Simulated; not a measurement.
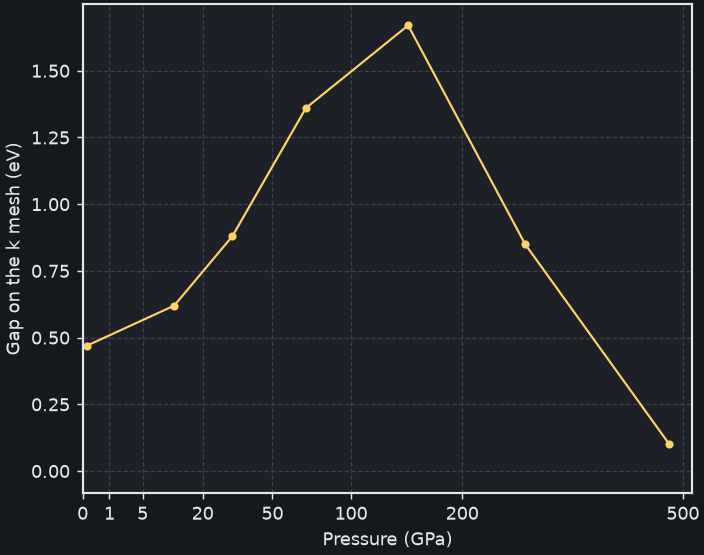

Smallest gap on the k mesh (the pressure axis goes as the square root).

System: CsCl-type AgCl, space group Pm-3m, 2 atoms in the cell; at the first point, cubic a = 3.331 Å, relaxed at zero pressure beforehand. The cell is squeezed uniformly and kept in this structure, whether or not it stays the stable one. Computed with an electronic-structure code: PBEsol, all-electron LAPW, no spin polarisation, no spin-orbit coupling, 13×13×13 k mesh, Fermi-Dirac smearing of 0.08 eV.

Question: How does the gap change along the series?

Answer: The gap first widens from 0.47 eV to 1.67 eV at 147 GPa, then narrows to 0.10 eV at 478 GPa.

| pressure | gap (eV) | V/V0 |
| --- | --- | --- |
| 0 GPa | 0.47 | 1.00 |
| 12 GPa | 0.62 | 0.88 |
| 31 GPa | 0.88 | 0.78 |
| 69 GPa | 1.36 | 0.68 |
| 147 GPa | 1.67 | 0.58 |
| 272 GPa | 0.85 | 0.50 |
| 478 GPa | 0.10 | 0.43 |

LDA, GGA and most meta-GGA functionals understate gaps. The usual form of AgCl is rocksalt. Gaps under 0.16 eV are within the smearing. A mesh with an odd division misses points of the zone boundary, where band edges can lie.

Cost: 7 timed runs behind this (inputs of 2 atoms) took 13 to 19 s of wall time each (median 15 s), on one thread of Arm Neoverse V2. Launch command: `dft run input.yaml --threads 1 --pin off --max-ram 2048MiB --backend cpu --events-out ev --progress --plain --runs-dir out`. The hosts were shared with other jobs. The program was a development build.
